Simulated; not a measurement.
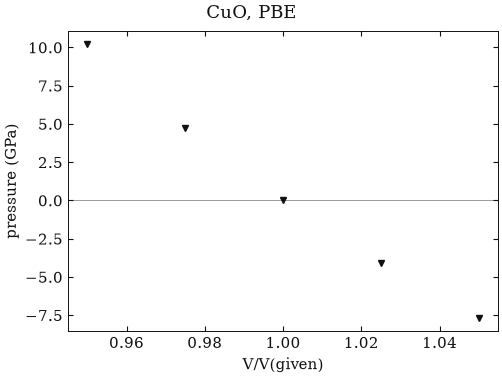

The figure shows the pressure against V/V(given) for CuO, space group Fm-3m (No. 225) (cell built by us, not taken from a database).

The given structure:
```
CELL_PARAMETERS angstrom
0.00000 2.12254 2.12254
2.12254 0.00000 2.12254
2.12254 2.12254 0.00000
ATOMIC_POSITIONS crystal
Cu 0.00000 0.00000 0.00000
O 0.50000 0.50000 0.50000
```

Calculation: periodic Kohn-Sham DFT of a crystal at fixed atoms, scaled to the stated factor times the given cell; pressure positive in compression. Level: PBE.

method frozen-core PAW; relativity scalar; k mesh 16×16×16; occupations Fermi–Dirac; smearing width 0.08 eV; wave cutoff 420 eV; PAW set soft_2.

V(given) is 9.56 Å³/atom.

Question: What does the pressure do across the range?

Answer: It falls from 10.2 GPa at V/V(given) 0.950 to −7.7 GPa at 1.050, and changes sign near 1.000.

Question: What does the calculation give for the volume at zero pressure from a fit of the pressures?

Answer: 9.56 Å³/atom.

The computed values:

```json
{"V/V(given)": "0.950", "pressure (GPa)": "10.2"}
{"V/V(given)": "0.975", "pressure (GPa)": "4.7"}
{"V/V(given)": "1.000", "pressure (GPa)": "0.0"}
{"V/V(given)": "1.025", "pressure (GPa)": "-4.1"}
{"V/V(given)": "1.050", "pressure (GPa)": "-7.7"}
```

Cost: 5 timed runs behind this (inputs of 2 atoms) needed 1.9 to 9.6 s of wall time each (median 2 s), on one thread of AMD EPYC 9R45 (Zen 5). Launch command: `dft run input.yaml --threads 1 --pin off --max-ram 2048MiB --backend cpu --events-out ev --progress --plain --runs-dir out`. The hosts were shared with other jobs. The program was a development build.
